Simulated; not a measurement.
**Al2GaN3: density, localisation and related maps**

The calculation's input:

```
crystal:
  lattice:
    - [4.4963332525, -2.0877997885, -0.6223704824]
    - [4.4847621558, 2.0589806338, -0.6124957289]
    - [-0.4666522199, 0.0083100855, 2.894067114]
  atoms:
    - { symbol: Al, position: [0.6698868789, 0.6817953476, 0.6705337907] }
    - { symbol: Al, position: [0.3310139297, 0.3273491149, 0.3322488974] }
    - { symbol: Ga, position: [0.0008146908, -0.0035850733, -0.0030112671] }
    - { symbol: "N", position: [0.8270282082, 0.8307138674, 0.3317922813] }
    - { symbol: "N", position: [0.497730405, 0.499896839, 0.0024600589] }
    - { symbol: "N", position: [0.1764521501, 0.1685054225, 0.6849376678] }
kpoints:
  mp_grid: { grid: [6, 6, 6] }
hamiltonian:
  xc: pbesol
scf:
  occupations: { method: fermi_dirac, width: 0.05 }
relax:
  f_tol: 0.01
  cell: {}
  max_steps: 120
output:
  write_density: true
  write_potential: true
  elf: true
  volumetric_format: npy
```

Command:

```sh
dft run input.yaml --threads 2 --pin off --max-ram 2211MiB --backend cpu --events-out ev --progress --plain --runs-dir out
```

Below, planes, directions and counts refer to the conventional cell (a = 2.90 Å, b = 4.11 Å, c = 8.72 Å, α = 90.00°, β = 90.00°, γ = 90.00°).

The fields are those of the run's last geometry, not of the input's.

Space group Immm (the run itself found P1); a cell that goes back to a database of computed crystals (as listed there, or changed since), not necessarily the ambient phase; started from the Li2HfO3-12 prototype, which need not be the ambient phase; changed on purpose from its base cell (shaken).

All numbers below come from DFT, PBEsol, plane waves, PAW.

In a PAW calculation such maps are meaningful between the atoms, not at the nuclei.

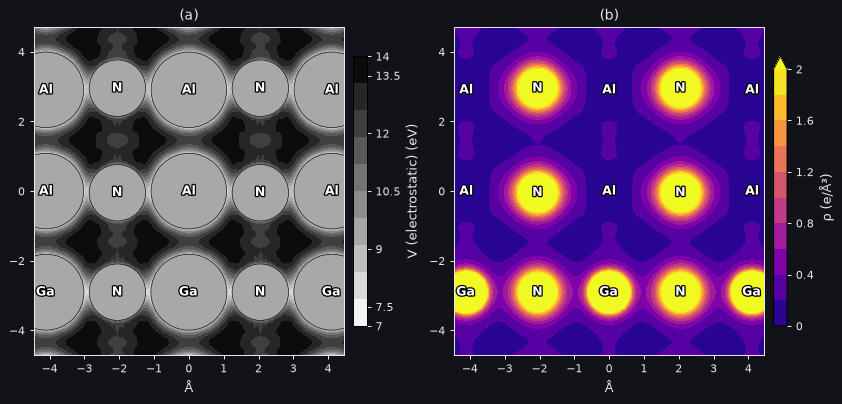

Figure 1. (a) electrostatic potential (local pseudopotential plus Hartree) felt by an electron; (b) valence pseudo-density on the (100) plane of the conventional cell. Grey discs cover the atomic cores in the potential map.

Read the bonding off the picture.

Answer. Atoms in the plane: Al, Ga and N. Ga–N (2.05 Å): ρ is about 0.58 e/Å³ halfway. Between the atoms the lowest density in this plane is 0.11 e/Å³. Outside the cores the potential energy rises away from the atoms and is highest about 1.3 Å from the nearest atoms; its zero is arbitrary.

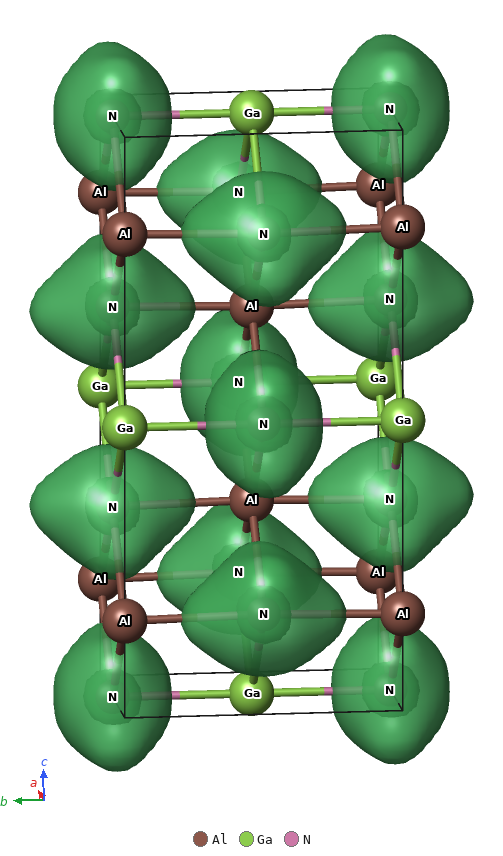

Figure 2. Isosurface of the electron localisation function at 0.65 (green), seen at an oblique angle. Only the valence region is drawn (cores and ρ < 0.01 e/Å³ removed). Sticks mark near contacts.

Identify the bonds, lone pairs and shells in this picture.

Answer. The surface consists of six regions on N in which the atom's valence shell and bonds are merged, counted in one cell of 12 atoms. Regions shared between cells count once.


Al–N (2.02 Å): the ELF peaks at about 0.85 in the valence shell of N, 0.8 Å from its nucleus, and is about 0.80 at the midpoint. Ga–N (2.05 Å): the ELF peaks at about 0.80 in the valence shell of N, 0.7 Å from its nucleus, and is about 0.35 at the midpoint.

Does the calculation give a band gap?

Answer. It is gapped, with a Kohn–Sham gap of 2.6 eV on the k-point mesh (the band edges may lie off the mesh, which would make the gap smaller).

The PBEsol relaxation behind this (6 atoms in its input) needed 52 s of wall time on 2 threads of Arm Neoverse V2, with a peak memory of 0.46 GiB. The host was shared, and the program was a development build.
